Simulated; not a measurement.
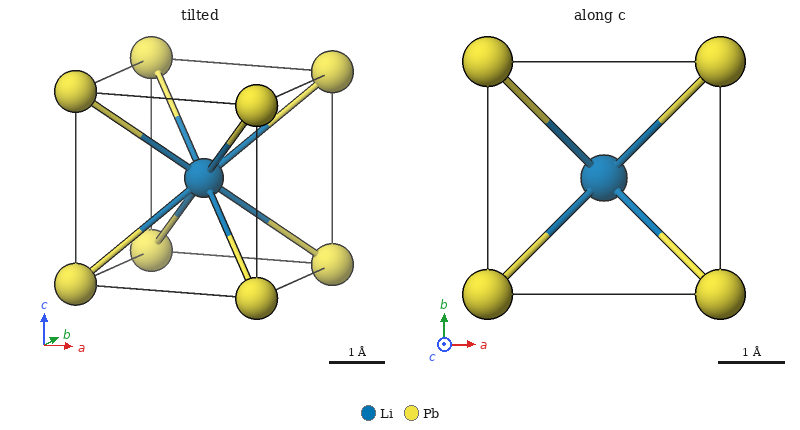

Shown here is a ball-and-stick view of the crystal, taken slightly off an axis and along the c axis. Thin lines show the conventional unit cell, with boundary atoms drawn in all their periodic places. Cell: a = 3.57 Å, b = 3.57 Å, c = 3.57 Å, α = 90.00°, β = 90.00°, γ = 90.00°.

The model was built from a structure as deposited in the Crystallography Open Database. Earlier steps of the study may have refined or changed the cell and positions. It was run through an electronic-structure code as a DFT input.

Question: Notes on the structure:

Answer: Chemical formula LiPb. The atoms follow space group Pm-3m (No. 221); the Bravais lattice is primitive cubic. Among the common structure types it is caesium chloride (CsCl, B2) type. With Z = 1, the cell contains 1 Li, 1 Pb. The coordination shell of Li holds eight Pb in a cubic arrangement at about 3.1 Å. Each Pb has eight Li in a cubic arrangement at about 3.1 Å. The bonds build a three-dimensional framework.

Calculation details: DFT PBE, scalar-relativistic, plane waves, PAW; a basis cut at 420 eV, k-points about 0.13 Å⁻¹ apart, Gaussian smearing of 0.1 eV, no spin polarisation.

Question: What does the calculation say: metal or gapped?

Answer: A metal: bands cross the Fermi level.

Question: What net charge does each kind of atom have (Bader)?

Answer: Li +0.84 e; Pb -0.84 e.

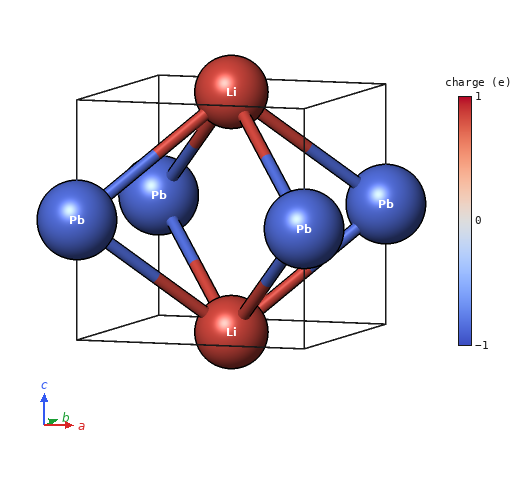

The atoms coloured by those charges. The run's cell of 2 atoms is drawn, so axes and origin can differ from the first picture.

Question: Has the structure come to rest?

Answer: Yes. All forces vanish to within 0.01 eV/Å. The pressure is 0.0 GPa, close to zero.

Time and hardware: the PBE single point behind this (2 atoms in its input) took 18 s of wall time on one thread of AMD EPYC 9R45 (Zen 5), with a peak memory of 0.69 GiB. The command was `dft run input.yaml --threads 1 --pin off --max-ram 2048MiB --backend cpu --events-out ev --progress --plain --runs-dir out`. The host was shared, so the time is rough. The program was a development build.
